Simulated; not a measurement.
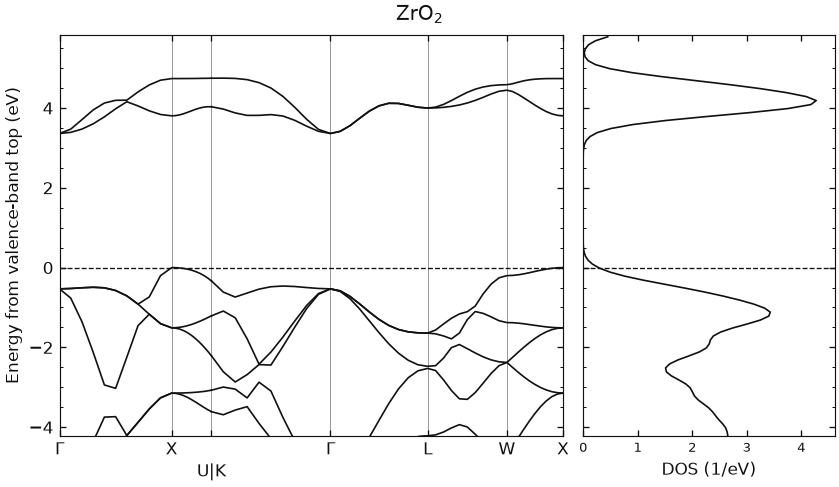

Band structure and density of states. Energies are counted from the top of the valence band. The DOS curve is built from the levels of the k mesh with Gaussians 0.55 eV wide, which also blur the band edges; ripples of that width can come from the mesh.

Q: What lattice type does the k path imply?

A: A face-centred cubic lattice: the path Γ–X–U|K–Γ–L–W–X runs through the special points of its Brillouin zone.

System: fluorite-type ZrO2, space group Fm-3m, 3 atoms in the primitive cell, relaxed with r2SCAN.

Space group Fm-3m (No. 225). a = 5.089 Å, b = 5.089 Å, c = 5.089 Å, α = 90.00°, β = 90.00°, γ = 90.00°
```tsv
atom	site	symmetry	x	y	z
Zr	4a	m-3m	0.0000	0.0000	0.0000
O	8c	-43m	0.2500	0.7500	0.7500
```

Level of theory: PBE, built-in PAW set, no spin polarisation, no spin-orbit coupling, 8×8×8 k mesh, 420 eV cutoff, Fermi-Dirac smearing of 0.02 eV.

Q: Is there a gap? Give its size, its kind and where the band edges lie.

A: The bands leave a gap. The gap along this path is 3.36 eV and indirect, from the valence-band top at X to the conduction-band bottom at Γ; the smallest direct gap is 3.80 eV, at X.

Q: Where is the tallest peak of the filled states in the window?

A: Within the window shown, the tallest peak of the filled states lies 1.1 eV under the valence-band top, at about 3.4 states per eV and cell.

Q: What are the direct gaps at W, X and L?

A: The direct gaps are 4.65 eV at W, 3.80 eV at X and 5.64 eV at L.

Q: How many bands meet at the valence-band top?

A: The top valence level at X is a single band, not degenerate (spin aside).

LDA, GGA and most meta-GGA functionals understate gaps. The cell is at 4 GPa in this functional. The usual form of ZrO2 is monoclinic (baddeleyite).

Run time: the PBE band structure behind this (3 atoms in its input) took 0.42 s on 4 threads of Intel Xeon 6975P-C (Granite Rapids). The command was `dft run input.yaml --threads 4 --pin off --max-ram 7372MiB --backend cpu --events-out ev --progress --plain --runs-dir out`. The host was shared, so the time is rough. The program was a development build.
